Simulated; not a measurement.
System TiTe2 (space group P6/mmm, No. 191); source of the atomic positions: the end point of a relaxation with DFT, PAW plane waves, r2scan, spin-orbit; the starting structure was generated, so it need not be a known form of this composition.

Space group P6/mmm (No. 191). a = 5.304 Å, b = 5.304 Å, c = 3.121 Å, α = 90.00°, β = 90.00°, γ = 120.00°
```tsv
atom	site	symmetry	x	y	z
Ti	1a	6/mmm	0.0000	0.0000	0.0000
Te	2d	-6m2	0.3333	0.6667	0.5000
```

Describe the stacking along c, with columns A (0, 0), B (1/3, 2/3), C (2/3, 1/3) of the hexagonal mesh.

Ti(A) – Te(B)+Te(C) (two layers in 3.12 Å).

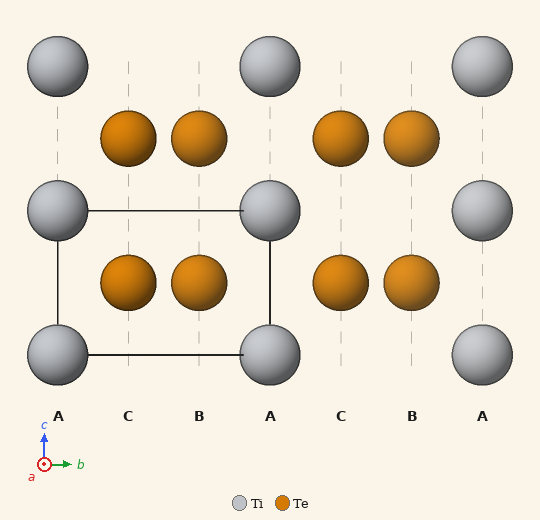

Projection along an edge of the hexagonal mesh, stacking direction c upwards. The dashed lines mark the three columns A (0, 0), B (1/3, 2/3) and C (2/3, 1/3). The sequence starts with the first layer at or above the cell's origin.

The run behind this (3 atoms in its input) took 13 min (wall time) on 2 threads of Arm Neoverse N1. The host was shared, so the time is rough. The program was a development build.
